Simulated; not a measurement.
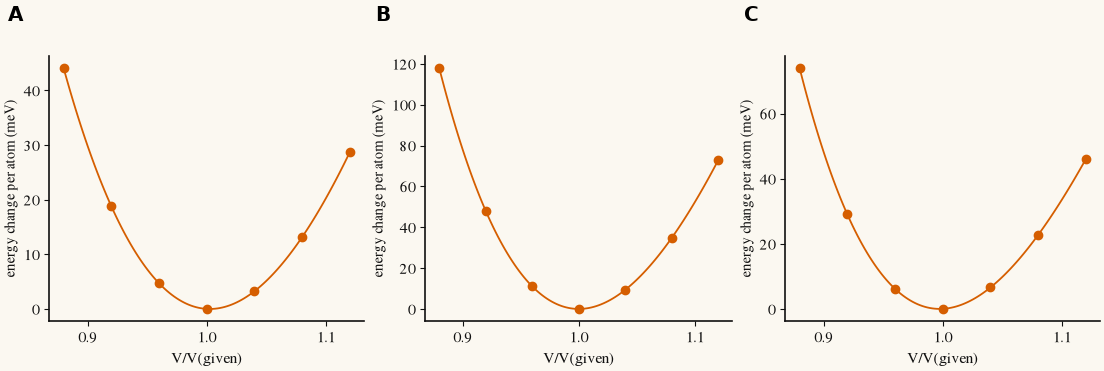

Each panel shows the energy change per atom against V/V(given) for one of these solids: Be, Pm-3m (No. 221), 9.8 Å³/atom; Cd, Im-3m (No. 229), 20.3 Å³/atom; Cu, Im-3m (No. 229), 10.9 Å³/atom.

Method: plane-wave DFT, scalar-relativistic PAW made under PBE with cores redone for the functional, no dispersion; the given relaxed cell is scaled uniformly, energy at zero smearing counts from the unscaled cell, pressure at the given Fermi-Dirac smearing is positive in compression. Level: LDA, no spin polarisation.

### Match the panels to the solids.

A is Be (energy change per atom from 0.00 meV to 44.08 meV, V0 9.824 Å³/atom, B0 80.1 GPa); B is Cu (energy change per atom from 0 meV to 118 meV, V0 10.93 Å³/atom, B0 186 GPa); C is Cd (energy change per atom from 0.00 meV to 73.95 meV, V0 20.27 Å³/atom, B0 63.1 GPa).

Cost: 21 timed runs behind this took 0.25 to 1.7 s of wall time each (median 1.1 s), on 2 threads of AMD EPYC 7R13 (Zen 3) or AMD EPYC 9R45 (Zen 5). The hosts were shared, and the program was a development build.
